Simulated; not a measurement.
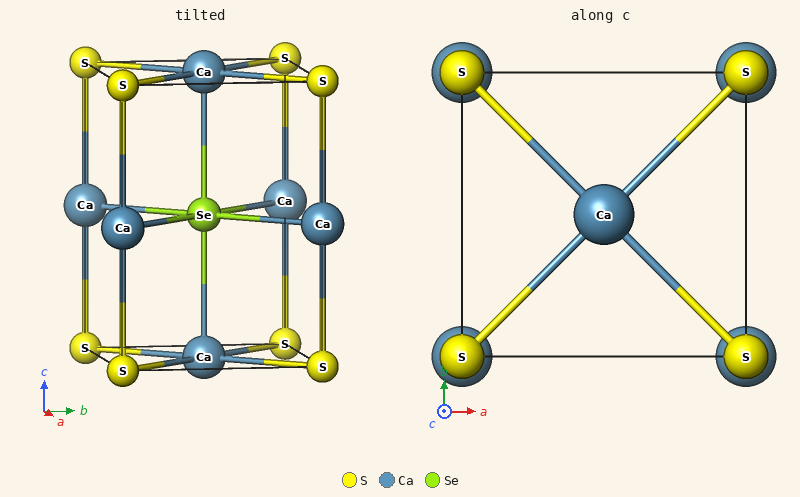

The structure above is drawn in ball-and-stick style and viewed slightly off an axis and along the c axis. The edges of the conventional unit cell are marked.

Ca$_{2}$SeS, space group P4/mmm (No. 123), a = 4.12 Å, b = 4.12 Å, c = 5.82 Å, α = 90.00°, β = 90.00°, γ = 90.00°.

The calculation used DFT, r2SCAN, plane waves, PAW, with a basis cut at 500 eV, Brillouin-zone sampling on a 6×6×4 mesh, no spin polarisation.

Metal or not?

Answer. A semiconductor at this level, with a gap of 2.64 eV, direct.

Estimate ε∞.

Answer. ε∞ averages 4.8.

It goes back to a structure type filled with these elements by a generator (whether the compound takes this form wasn't checked). Earlier steps of the study may have refined or changed the cell and positions. A calculation with the program used it as input.

Timing: the run behind this (4 atoms in its input) took 1.7 min (wall time) on 2 threads (processor not recorded). The program was a development build.
